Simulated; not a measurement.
## Single-point calculation of YbGe2Rh2 (part 2 of 2)

The same run, continued: YbGe2Rh2 (I4/mmm, 25 atoms in the cell); DFT PBE, scalar-relativistic, plane waves, PAW, no spin polarisation; cutoff 420 eV, 3×3×3 k-mesh, Gaussian smearing of 0.05 eV. The structure was built on a prototype by a generator; it need not be a known phase. It belongs to a series of runs on one base structure; here: the perfect crystal in a cell of 25 atoms.

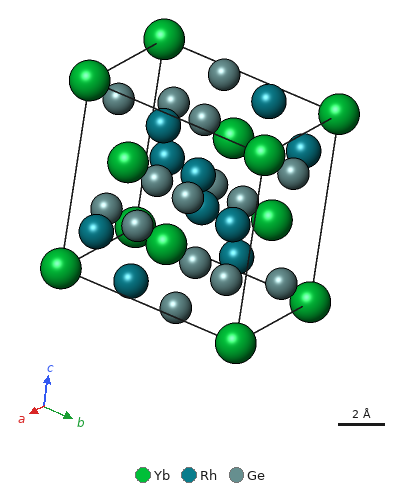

Figure 1. The structure as given in the input (spheres-only view of the cell of the calculation, seen slightly off an axis). An atom can appear more than once, as a periodic image.

Output, continued:
```
  k-point 1: bands = ["-62.6996", "-62.6961", "-62.6917", "-62.6899", "-62.6895", "-62.6878", "-62.6874", "-62.6856", "-62.6812", "-62.6778", "-35.5753", "-35.5748", "-35.5744", "-35.5739", "-35.5739", "-30.7394", "-30.7254", "-30.7253", "-30.7248", "-30.7152", "-30.7101", "-30.7030", "-30.6794", "-30.6705", "-30.6644", "-30.6420", "-30.6351", "-30.6269", "-30.6043", "-30.5938", "-30.5920", "-30.5816", "-30.5802", "-30.5784", "-30.5672", "-30.5625", "-30.5575", "-30.5513", "-30.5490", "-30.5483",
      "-30.5460", "-30.5457", "-30.5430", "-30.5374", "-30.5330", "-8.7084", "-8.7083", "-8.7082", "-8.7078", "-8.7077", "-8.6739", "-8.6714", "-8.6685", "-8.6678", "-8.6663", "-8.6656", "-8.6652", "-8.6635", "-8.6606", "-8.6598", "-8.6120", "-8.6111", "-8.6110", "-8.6106", "-8.6093", "-8.6088", "-8.6041", "-8.6038", "-8.6037", "-8.6034", "-8.6033", "-8.6026", "-8.6014", "-8.6013", "-8.6011", "-8.6011", "-8.6010", "-8.6008", "-8.6005", "-8.6004",
      "-8.5992", "-8.5989", "-8.5987", "-8.5985", "-8.5980", "-8.5930", "-8.5924", "-8.5883", "-8.5874", "-8.5850", "-8.5539", "-8.5504", "-8.5489", "-8.5485", "-8.5484", "-8.0006", "-7.9884", "-7.9668", "-7.9660", "-7.9652", "-7.9469", "-7.9394", "-7.9283", "-7.9276", "-7.9107", "-7.8465", "-7.8456", "-7.8446", "-7.8356", "-7.8348", "4.9169", "5.5920", "5.8315", "5.8762", "5.8921", "6.9434", "7.2082", "7.2708", "7.4071", "7.5642",
      "10.2646", "10.5321", "10.6361", "10.7476", "10.7979", "11.0487", "11.0935", "11.1300", "11.2294", "11.3764", "11.5363", "11.7167", "11.8017", "11.8170", "11.8507", "11.9463", "12.1317", "12.1746", "12.2363", "12.2949", "12.3233", "12.3452", "12.3483", "12.3784", "12.5177", "12.5774", "12.5887", "12.6168", "12.7234", "12.9240", "12.9401", "13.0266", "13.0504", "13.0753", "13.1407", "13.1495", "13.1972", "13.3179", "13.3795", "13.4489",
      "13.4859", "13.5520", "13.6195", "13.7092", "13.8080", "13.8092", "13.8302", "13.9081", "14.0281", "14.1152", "14.2118", "14.2129", "14.4889", "14.5483", "14.6862", "14.8441", "14.9860", "15.1658", "15.1921", "15.3216", "15.3719", "15.4314", "15.4416", "15.4566", "15.4626", "15.4830", "15.4891", "15.4920", "15.4928", "15.4968", "15.4969", "15.4991", "15.4992", "15.5016", "15.5024", "15.5028", "15.5039", "15.5110", "15.5182", "15.5215",
      "15.5277", "15.5357", "15.5418", "15.5450", "15.5519", "15.5524", "15.5526", "15.5545", "15.5558", "15.5563", "15.5664", "15.6191", "15.6319", "15.6697", "15.6961", "15.9769", "16.0334", "16.2450", "16.3607", "16.4423", "16.5225", "16.6578", "16.8984", "16.9724", "17.2661", "17.4497", "17.5907", "17.8983", "18.2900", "18.4591", "18.5406", "18.7330", "18.7735", "18.8846", "19.0248", "19.3799", "19.5393", "19.9666", "20.1576", "20.2192",
      "20.3488", "20.3903", "20.4133", "20.5547", "20.6518", "20.7053", "20.7873", "20.9209", "20.9374", "21.0720", "21.2374", "21.3728", "21.3861", "21.4355", "21.5430", "21.5710", "21.7510", "21.8480"]
  k-point 2: bands = ["-62.6983", "-62.6953", "-62.6948", "-62.6921", "-62.6890", "-62.6882", "-62.6852", "-62.6826", "-62.6820", "-62.6790", "-35.5752", "-35.5747", "-35.5746", "-35.5744", "-35.5735", "-30.7416", "-30.7368", "-30.7320", "-30.7214", "-30.7088", "-30.6995", "-30.6906", "-30.6886", "-30.6674", "-30.6535", "-30.6526", "-30.6391", "-30.6170", "-30.6149", "-30.6050", "-30.5973", "-30.5828", "-30.5733", "-30.5708", "-30.5660", "-30.5606", "-30.5564", "-30.5558", "-30.5520", "-30.5475",
      "-30.5465", "-30.5427", "-30.5393", "-30.5385", "-30.5346", "-8.7084", "-8.7083", "-8.7083", "-8.7082", "-8.7072", "-8.6753", "-8.6744", "-8.6692", "-8.6674", "-8.6658", "-8.6650", "-8.6622", "-8.6620", "-8.6611", "-8.6609", "-8.6127", "-8.6110", "-8.6105", "-8.6097", "-8.6081", "-8.6077", "-8.6075", "-8.6049", "-8.6046", "-8.6034", "-8.6031", "-8.6028", "-8.6023", "-8.6016", "-8.6010", "-8.6010", "-8.6008", "-8.6001", "-8.6001", "-8.5999",
      "-8.5997", "-8.5990", "-8.5983", "-8.5981", "-8.5965", "-8.5962", "-8.5887", "-8.5879", "-8.5875", "-8.5859", "-8.5518", "-8.5506", "-8.5505", "-8.5490", "-8.5480", "-7.9913", "-7.9839", "-7.9802", "-7.9718", "-7.9615", "-7.9525", "-7.9415", "-7.9236", "-7.9211", "-7.9125", "-7.8493", "-7.8447", "-7.8434", "-7.8412", "-7.8285", "5.3966", "5.4183", "5.4313", "5.8189", "5.9480", "6.7795", "7.1730", "7.3466", "7.4468", "7.7700",
      "10.4881", "10.5184", "10.5839", "10.7507", "10.7971", "10.8060", "10.9402", "11.0313", "11.2080", "11.2928", "11.5737", "11.6398", "11.6948", "11.8873", "12.0043", "12.2036", "12.2432", "12.2586", "12.2612", "12.2750", "12.2817", "12.3095", "12.3246", "12.4312", "12.5229", "12.6021", "12.6204", "12.6507", "12.7336", "12.7352", "12.8245", "12.8489", "12.9577", "12.9715", "13.0520", "13.1187", "13.4947", "13.5525", "13.5817", "13.6054",
      "13.6578", "13.7255", "13.7975", "13.8758", "13.8843", "13.9434", "13.9622", "13.9956", "14.0503", "14.0532", "14.1904", "14.2248", "14.2686", "14.3787", "14.4876", "14.7376", "14.7705", "14.8836", "14.9429", "15.1237", "15.4089", "15.4491", "15.4512", "15.4637", "15.4682", "15.4788", "15.4810", "15.4852", "15.4903", "15.4938", "15.4960", "15.4982", "15.4992", "15.5014", "15.5020", "15.5046", "15.5058", "15.5060", "15.5219", "15.5269",
      "15.5289", "15.5329", "15.5424", "15.5436", "15.5506", "15.5537", "15.5541", "15.5546", "15.5560", "15.5592", "15.5612", "15.5620", "15.6102", "15.6446", "15.6718", "15.9787", "16.1568", "16.2584", "16.4238", "16.5004", "16.5444", "16.5711", "16.6251", "16.6387", "17.1811", "17.5115", "17.6743", "18.2536", "18.2540", "18.3854", "18.4907", "18.6591", "18.9416", "19.1355", "19.5583", "19.7209", "19.8096", "19.8291", "19.9779", "19.9811",
      "20.1274", "20.3322", "20.3876", "20.4036", "20.4509", "20.8163", "20.8855", "21.0182", "21.1512", "21.1575", "21.2754", "21.4067", "21.4498", "21.4633", "21.5140", "21.6206", "21.6561", "21.7434"]
  k-point 5: bands = ["-62.7009", "-62.6917", "-62.6917", "-62.6917", "-62.6917", "-62.6856", "-62.6856", "-62.6856", "-62.6856", "-62.6765", "-35.5756", "-35.5742", "-35.5742", "-35.5742", "-35.5742", "-30.7252", "-30.7252", "-30.7221", "-30.7221", "-30.7221", "-30.7221", "-30.6855", "-30.6855", "-30.6855", "-30.6855", "-30.6214", "-30.6214", "-30.6214", "-30.6214", "-30.5843", "-30.5843", "-30.5843", "-30.5843", "-30.5779", "-30.5779", "-30.5642", "-30.5514", "-30.5514", "-30.5514", "-30.5514",
      "-30.5432", "-30.5432", "-30.5432", "-30.5432", "-30.5313", "-8.7082", "-8.7081", "-8.7081", "-8.7081", "-8.7081", "-8.6693", "-8.6693", "-8.6693", "-8.6693", "-8.6647", "-8.6647", "-8.6642", "-8.6642", "-8.6642", "-8.6642", "-8.6134", "-8.6095", "-8.6095", "-8.6095", "-8.6095", "-8.6060", "-8.6060", "-8.6060", "-8.6060", "-8.6035", "-8.6035", "-8.6035", "-8.6035", "-8.6014", "-8.6014", "-8.6014", "-8.6014", "-8.6011", "-8.5999", "-8.5999",
      "-8.5999", "-8.5999", "-8.5980", "-8.5980", "-8.5939", "-8.5897", "-8.5897", "-8.5897", "-8.5897", "-8.5869", "-8.5539", "-8.5490", "-8.5490", "-8.5490", "-8.5490", "-7.9872", "-7.9872", "-7.9872", "-7.9872", "-7.9340", "-7.9340", "-7.9340", "-7.9340", "-7.9274", "-7.9274", "-7.8515", "-7.8388", "-7.8388", "-7.8388", "-7.8388", "5.1447", "5.7295", "5.7295", "5.7295", "5.7295", "6.5968", "7.4849", "7.4849", "7.4849", "7.4849",
      "10.1507", "10.5079", "10.5079", "10.5079", "10.5079", "11.3142", "11.3142", "11.3142", "11.3142", "11.5064", "11.5064", "11.6727", "11.7055", "11.7055", "11.7055", "11.7055", "12.1929", "12.1929", "12.1929", "12.1929", "12.2398", "12.3839", "12.3839", "12.3839", "12.3839", "12.6217", "12.6217", "12.6217", "12.6217", "13.1327", "13.1327", "13.1327", "13.1327", "13.2393", "13.2393", "13.3701", "13.3701", "13.3701", "13.3701", "13.4870",
      "13.5655", "13.5655", "13.5655", "13.5655", "13.7975", "13.7975", "13.7975", "13.7975", "14.1738", "14.1738", "14.1738", "14.1738", "14.7329", "14.7594", "14.7594", "14.7594", "14.7594", "15.1963", "15.1963", "15.4075", "15.4075", "15.4075", "15.4075", "15.4742", "15.4915", "15.4915", "15.4915", "15.4915", "15.4992", "15.4992", "15.4992", "15.4992", "15.5051", "15.5052", "15.5058", "15.5058", "15.5075", "15.5075", "15.5075", "15.5075",
      "15.5429", "15.5429", "15.5429", "15.5429", "15.5482", "15.5482", "15.5482", "15.5482", "15.5697", "15.5697", "15.5697", "15.5697", "15.6447", "15.7668", "15.7668", "15.7879", "15.8939", "15.8939", "15.8939", "15.8939", "16.8974", "16.8974", "16.8974", "16.8974", "17.3355", "17.3355", "17.3355", "17.3355", "17.4420", "19.0109", "19.1030", "19.1030", "19.1030", "19.1030", "19.5780", "19.5780", "19.7806", "20.0203", "20.2137", "20.2137",
      "20.2137", "20.2137", "20.8956", "20.8956", "20.8956", "20.8956", "20.9331", "20.9331", "20.9331", "20.9331", "21.2004", "21.2381", "21.2381", "21.2381", "21.2381", "21.6194", "21.6194", "21.6286"]
```

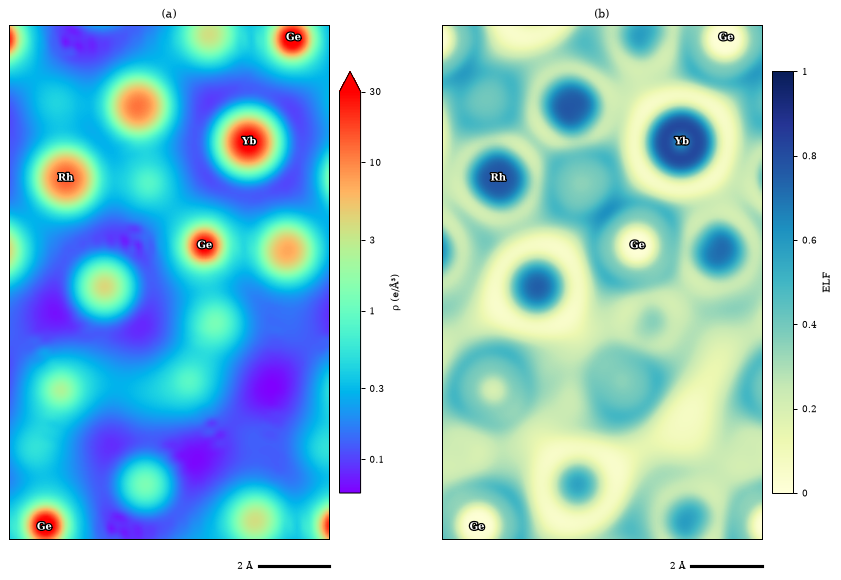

Figure 2. (a) valence pseudo-density; (b) ELF on the (101) plane of the calculation cell. The section cuts through Yb, Rh and Ge sites. Yb–Ge (3.21 Å): ρ is about 0.13 e/Å³ halfway; the ELF is about 0.20 at the midpoint and 0.05 at its lowest between the atoms, as expected for ionic bonding with no shared pair. Away from the nuclei the density in this plane falls to 0.06 e/Å³ at its lowest. The strong features right at Yb and Rh lie inside the PAW spheres (semicore, d or f shells) and say nothing about bonding. The plotted fields are those of the smooth pseudo-waves, so they aren't physical inside the PAW spheres.

Time and hardware: the PBE single point behind this (25 atoms in its input) needed 16 s on 8 threads of Intel Xeon Platinum 8259CL (Skylake/Cascade Lake), with a peak memory of 3.1 GiB. Launch command: `dft run input.yaml --threads 8 --pin off --max-ram 14336MiB --backend cpu --events-out ev --progress --plain --runs-dir out`. The host was shared, and the program was a development build.
